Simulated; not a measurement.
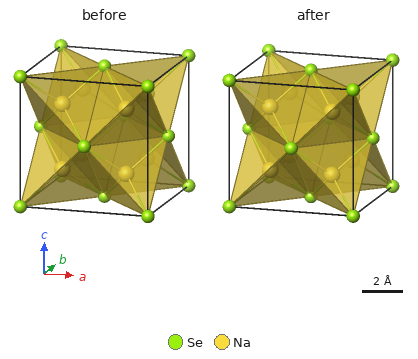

The structure of a crystal of Na2Se (built on the antifluorite type) before (left) and after (right) a relaxation, at one scale.

A polyhedral model of the conventional cell (4 times the calculation's cell), seen slightly off an axis. Lengths and directions refer to the drawn axes.

The calculation used DFT, LDA, plane waves, PAW.

Input
```yaml
crystal:
  lattice:
    - [0.0, 3.4234976983, 3.4234976983]
    - [3.4234976983, 0.0, 3.4234976983]
    - [3.4234976983, 3.4234976983, 0.0]
  atoms:
    - { symbol: Se, position: [0.0, 0.0, 0.0] }
    - { symbol: Na, position: [0.25, 0.25, 0.25] }
    - { symbol: Na, position: [0.75, 0.75, 0.75] }
kpoints:
  mp_grid: { grid: [6, 6, 6] }
hamiltonian:
  xc: lda
scf:
  occupations: { method: fermi_dirac, width: 0.02 }
relax:
  f_tol: 0.005
  cell: {}
```

**Describe what moved and what it gained.**

No atom moves by more than 0.005 Å relative to the cell. Cell: a = b = c 6.847 → 6.645 Å (−2.9 %). Volume −8.6 %. Some distances before and after: Se1–Na2 2.965 → 2.877 Å. The space group stays Fm-3m (No. 225). Over 3 accepted moves (4 points after the start) the energy falls by 16.6 meV per atom. All forces vanish by symmetry, so only the cell relaxes. The pressure goes from −2.13 to −0.01 GPa. At 1 point the geometry stayed and the basis and grid were re-selected for the new cell (energy shift of 0.1 meV per atom at most each time). The run took roughly 4 core-seconds on a shared host.
